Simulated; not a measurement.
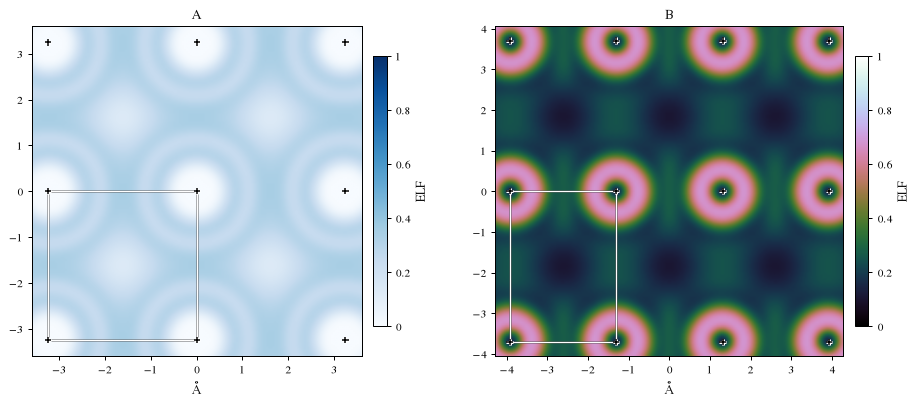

The electron localisation function of 2 systems, each on a plane through atoms (crosses mark nuclei in the plane).

Theory: DFT, revPBE, plane waves (420 eV) with PAW, scalar-relativistic.

System 1: In, the (100) plane of the conventional cell. Space group Pm-3m; set up as In, simple cubic; a generated structure, not necessarily the stable one; changed on purpose from its base cell (volume × 1.12); computed pressure about −2 GPa in this cell; computed without spin polarisation.

```
CELL_PARAMETERS angstrom
3.24662 0.00000 0.00000
0.00000 3.24662 0.00000
0.00000 0.00000 3.24662
ATOMIC_POSITIONS crystal
In 0.00000 0.00000 0.00000
```

System 2: Ru, the (110) plane of the conventional cell. Space group Pm-3m; set up as Ru, simple cubic; a generated structure, not necessarily the stable one; changed on purpose from its base cell (volume × 1.12); computed pressure about −18 GPa in this cell; computed without spin polarisation.

```
CELL_PARAMETERS angstrom
2.61953 0.00000 0.00000
0.00000 2.61953 0.00000
0.00000 0.00000 2.61953
ATOMIC_POSITIONS crystal
Ru 0.00000 0.00000 0.00000
```

Q: Match each panel to its system.

A: Panel A is system 1, In: the plane holds In. In–In (3.25 Å): the ELF is about 0.35 at the midpoint: no shared electron pair shows on this line. Panel B is system 2, Ru: the plane holds Ru. Ru–Ru (2.62 Å): the ELF is about 0.25 at the midpoint (no shared electron pair shows on this line).

Run times: of two timed runs behind this (revPBE equation of state), the shorter needed 0.68 s of wall time and the longer 1.2 s, on 2 threads of AMD EPYC 9R45 (Zen 5) or Intel Xeon Platinum 8259CL (Skylake/Cascade Lake). The hosts were shared with other jobs. The program was a development build.
